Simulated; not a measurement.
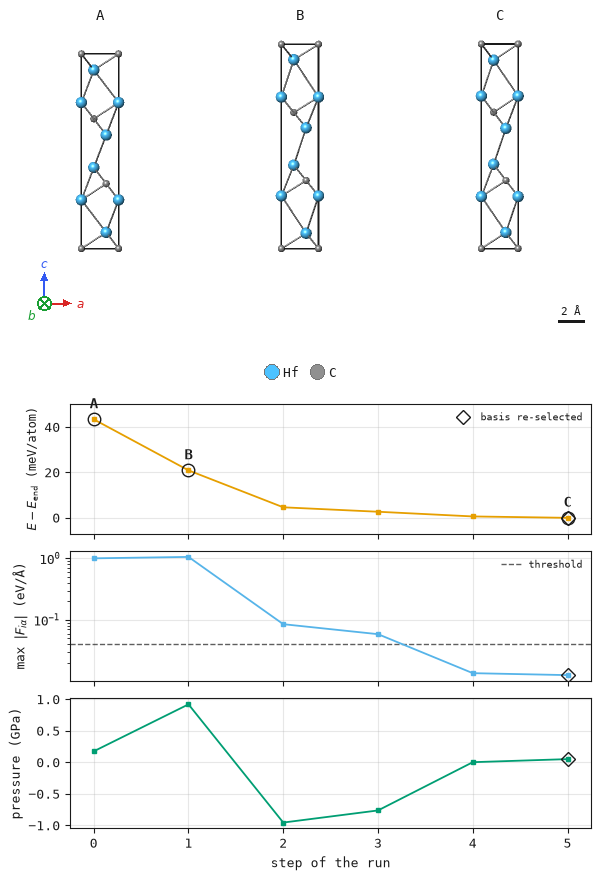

Frames of a relaxation of crystalline Hf2C (built on the cadmium chloride_166 type) (coarse preliminary run), marked on the history of the run. A ball-and-stick model of the conventional cell (3 times the calculation's cell), seen along the b axis. Lengths and directions refer to the drawn axes.

Case: anti-cadmium chloride type (R-3m, No. 166).

Computed with DFT PBE, scalar-relativistic, plane waves, PAW.

Input
```yaml
crystal:
  lattice:
    - [1.6651927116, 0.9613994603, 5.0293079667]
    - [-1.6651927116, 0.9613994603, 5.0293079667]
    - [0.0, -1.9227989206, 5.0293079667]
  atoms:
    - { symbol: Hf, position: [0.75, 0.75, 0.75] }
    - { symbol: Hf, position: [0.25, 0.25, 0.25] }
    - { symbol: C, position: [0.0, 0.0, 0.0] }
basis:
  ecutwfc: 420
kpoints:
  mp_grid: { grid: [6, 6, 6] }
hamiltonian:
  xc: pbe
scf:
  occupations: { method: gaussian, width: 0.1 }
  lower_state_search: "off"
output:
  forces: true
  stress: true
  eigenvalues: true
relax:
  adjacent_minimum: "off"
  f_tol: 0.04
  max_steps: 70
  cell: { stress_tol: 0.4 }
```

Launched with:
```bash
dft run input.yaml --threads 1 --pin off --max-ram 2560MiB --backend cpu --events-out ev --progress --plain --runs-dir out
```

What happens along the run?

After 4 accepted moves (5 points after the start) the energy has fallen by 43.4 meV per atom. The largest force component goes from 1 to 0.013 eV/Å. The pressure goes from 0.18 to 0.05 GPa. The SCF was repeated once at an unchanged geometry on a basis and grid sized afresh for the cell, which shifted the energy by 0.6 meV per atom at most. The largest moves relative to the cell, 0.068 Å, are those of Hf1 and Hf2. Hf1 goes along −c. C stays in place. The volume changes by +2.3 %, with a = b 3.330 → 3.287 Å (−1.3 %), c 15.088 → 15.850 Å (+5.1 %). Among the contacts that change: Hf1–Hf2 3.166 → 3.364 Å, Hf1–Hf1 3.330 → 3.287 Å, Hf1–C3 2.297 → 2.274 Å, Hf1–Hf2 (another image) 3.166 → 3.143 Å. The space group stays R-3m (No. 166). Energy changes below include the shifts from bases selected anew. From step 0 to 1: Hf atoms move most (0.13 Å), volume +4.4 %, energy −22.5 meV per atom. From step 1 to 5: Hf atoms move most (0.06 Å), volume −2.0 %, energy −20.9 meV per atom.

Run time: the PBE cell relaxation behind this (3 atoms in its input) took 38 s (wall time) on one thread of Intel Xeon Platinum 8259CL (Skylake/Cascade Lake), with a peak memory of 0.43 GiB. The host was shared, and the program was a development build.
